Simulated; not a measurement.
## Electronic structure of In2O3 in real space

The calculation's input:

```
crystal:
  lattice:
    - [0.0, 3.57589976, 5.45134755]
    - [3.28744422, 0.0, 5.45134755]
    - [3.28744422, 3.57589976, 0.0]
  atoms:
    - { symbol: In, position: [0.75, 0.75, 0.75] }
    - { symbol: In, position: [0.25, 0.25, 0.25] }
    - { symbol: In, position: [0.27281933, 0.72718067, 0.27281933] }
    - { symbol: In, position: [0.72718067, 0.27281933, 0.72718067] }
    - { symbol: O, position: [0.14074456, 0.70845004, 0.85925544] }
    - { symbol: O, position: [0.29154996, 0.85925544, 0.70845004] }
    - { symbol: O, position: [0.85925544, 0.29154996, 0.14074456] }
    - { symbol: O, position: [0.70845004, 0.14074456, 0.29154996] }
    - { symbol: O, position: [0.84849642, 0.84849642, 0.15150358] }
    - { symbol: O, position: [0.15150358, 0.15150358, 0.84849642] }
kpoints:
  mp_grid: { grid: [6, 6, 6] }
hamiltonian:
  xc: pbesol
scf:
  occupations: { method: fermi_dirac, width: 0.03 }
relax:
  f_tol: 0.01
  cell: {}
  max_steps: 120
output:
  write_density: true
  write_potential: true
  elf: true
  volumetric_format: npy
```

Launched as:

```sh
dft run input.yaml --threads 4 --pin off --max-ram 4608MiB --backend cpu --events-out ev --progress --plain --runs-dir out
```

Below, planes, directions and counts refer to the conventional cell (a = 5.75 Å, b = 8.37 Å, c = 10.66 Å, α = 90.00°, β = 90.00°, γ = 90.00°).

The fields are those of the run's last geometry, not of the input's.

Space group Fmmm; a cell that goes back to a database of computed crystals (as listed there, or changed since), not necessarily the ambient phase; started from the K2P3-69 prototype, which need not be the ambient phase.

Computed with DFT, PBEsol, plane waves, PAW.

Core electrons are frozen (PAW), and the valence fields are smoothed inside the atomic spheres.

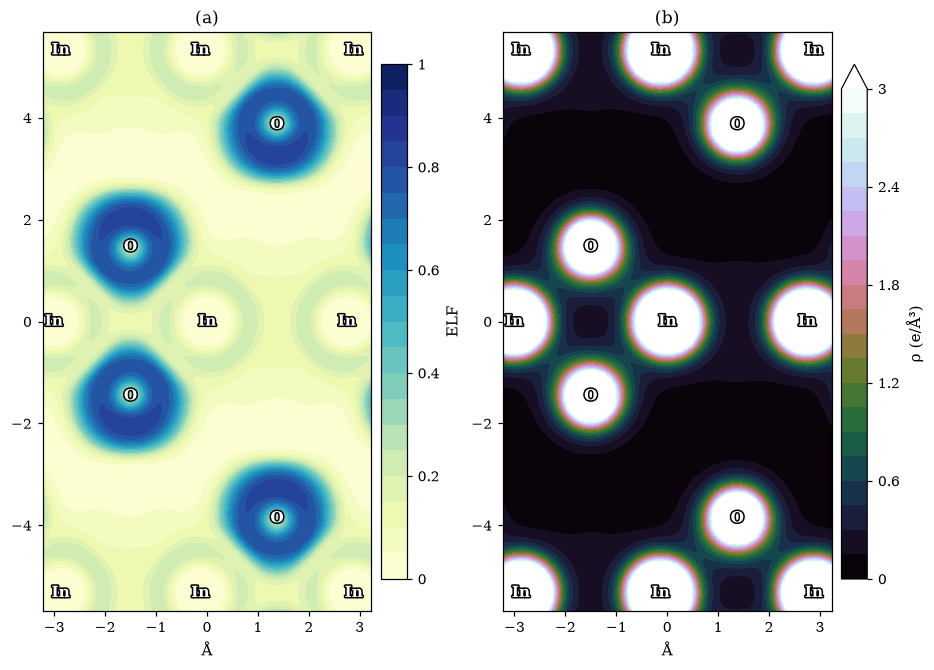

Figure 1. (a) ELF; (b) valence charge density (pseudo) on the (010) plane of the conventional cell.

> What do the fields say about this system?

- The section cuts through In and O sites.
- In–O (2.10 Å): ρ is about 0.61 e/Å³ halfway; the ELF peaks at about 0.80 in the valence shell of O, 0.6 Å from its nucleus, and is about 0.20 at the midpoint: no shared electron pair shows on this line.
- In–In (2.74 Å): the density is about 0.22 e/Å³ at the midpoint; the ELF is about 0.15 at the midpoint (no shared electron pair shows on this line).
- Between the atoms the lowest density in this plane is 0.03 e/Å³.
- The ELF also peaks beside O, away from the bonds: lone-pair regions.

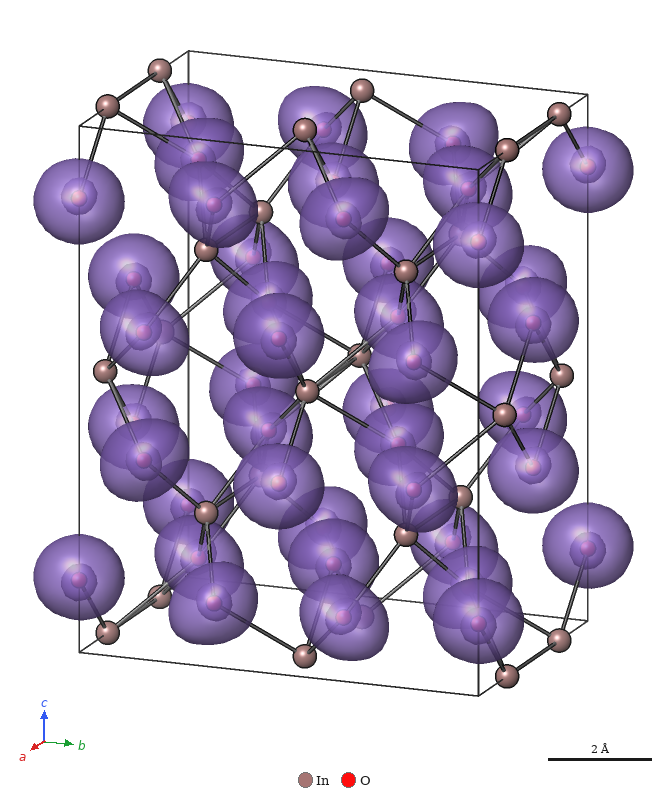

Figure 2. Isosurface of the ELF at 0.7 (purple), seen slightly off an axis. Core shells and regions of very low density are left out. Sticks mark near contacts.

> Where are the electrons localised?

The ELF exceeds this value in 24 regions wrapped around O (the valence shell of each), counted in one cell of 40 atoms. Any copies at cell faces, edges or corners count once.

Time and hardware: the PBEsol relaxation behind this (10 atoms in its input) needed 3 min (wall time) on 4 threads of Arm Neoverse V1, with a peak memory of 0.68 GiB. The host was shared, and the program was a development build.
